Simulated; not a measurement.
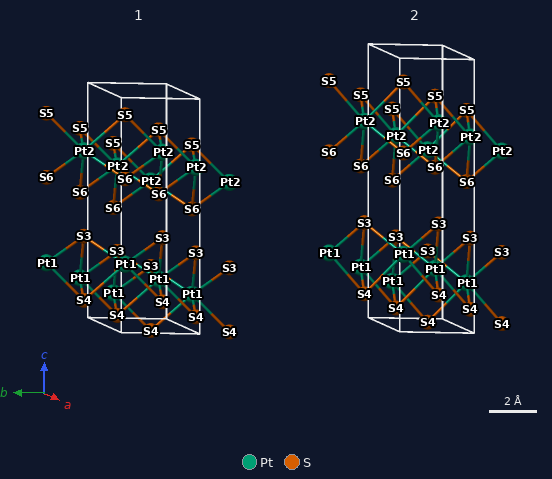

Two geometries of a crystal of PtS2 (built on the 2H (MoS2) bulk type), drawn at one scale. One is the start of a relaxation, the other its converged end. A ball-and-stick model of the cell of the calculation, repeated 3 × 2 × 1 with one cell outlined, seen from a free direction.

Computed with an electronic-structure code, DFT, PBE-D3(BJ), plane waves, PAW. Settings: plane-wave cutoff 420 eV; k-point mesh 12 × 12 × 2; occupations fermi dirac; smearing width 0.02 eV; no spin polarisation; cell and atoms relaxed; force threshold 0.005 eV/Å.

Question: Which one is relaxed?

Answer: Structure 1 is the relaxed one. The largest moves relative to the cell, 0.067 Å, are those of S3, S4, S5 and S6. S4 goes along −c. Pt stays in place. The volume changes by −3.6 %, with a = b 3.238 → 3.430 Å (+5.9 %), c 12.159 → 10.441 Å (−14.1 %). Near-neighbour distances that change, for instance: S3–S4 3.162 → 2.848 Å, Pt1–S3 2.448 → 2.439 Å. Bond angles that change, for instance: S3–Pt1–S4 80.4° → 71.4°, Pt1–S3–Pt1 82.8° → 89.4°, S3–Pt1–S3 82.8° → 89.4°. The space group stays P6_3/mmc (No. 194). Over 5 accepted moves (7 points after the start) the energy falls by 0.653 eV per cell of the calculation. The largest force component goes from 0.26 to 0.0017 eV/Å. Pressure: 1.02 GPa at the start and 0.01 GPa at the end. The line search rejected the trial step at point 4 of the run, counted from 0. At 1 point the geometry stayed and the basis and grid were re-selected for the new cell (energy shift of 0.5 meV per cell of the calculation at most each time). Cost: 17 s on 2 threads of AMD EPYC 7R13 Processor (Zen 3), on a shared host, peak memory 0.49 GiB.
